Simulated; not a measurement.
System: HgTe, space group F-43m (No. 216) (one of a set of cubic test structures, which need not be the stable phase).

Calculation (development build): equation of state of a cubic crystal from periodic Kohn-Sham density functional theory without spin, third-order Birch-Murnaghan fit to the free energies; pressure corrected for the finite basis. Level: HSE06, no spin-orbit coupling.

- structure type: zinc blende
- atoms in cell: 2
- space group number: 216
- lattice centring: face-centred primitive
- k mesh: 4×4×4
- occupation method: Fermi–Dirac
- occupation width: 0.1 eV
- wave cutoff: 700 eV
- datasets: hard PAW
- density tolerance: 1e-10 eV
- bands: 30
- density cutoff ratio: 4
- search for lower states: default
- exchange singularity: regularized

What does the calculation give for the energy above the lowest point and pressure against volume? The volume takes the values 33.97, 35.08, 36.19, 37.30, 38.40 Å³/atom.

A third-order Birch–Murnaghan fit gives V0 = 35.72 Å³/atom, B0 = 39.2 GPa and B′ = 4.9. The energy above the lowest point is 10.7 meV/atom at volume 33.97 Å³/atom and 20.7 meV/atom at 38.40 Å³/atom; the lowest computed point is at volume 36.19 Å³/atom (0.0 meV/atom). The pressure falls from 2.213 GPa at volume 33.97 Å³/atom to −2.380 GPa at 38.40 Å³/atom, and changes sign near 35.7 Å³/atom.

```tsv
volume (Å³/atom)	energy above the lowest point (meV/atom)	pressure (GPa)
33.97	10.7	2.213
35.08	0.7	0.740
36.19	0.0	-0.500
37.30	7.1	-1.526
38.40	20.7	-2.380
```

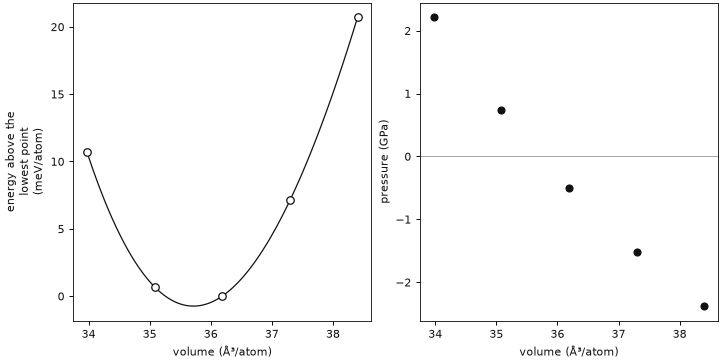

Keep in mind: coarse k-mesh, values are not converged in k; pseudopotentials made with PBE, not this functional.
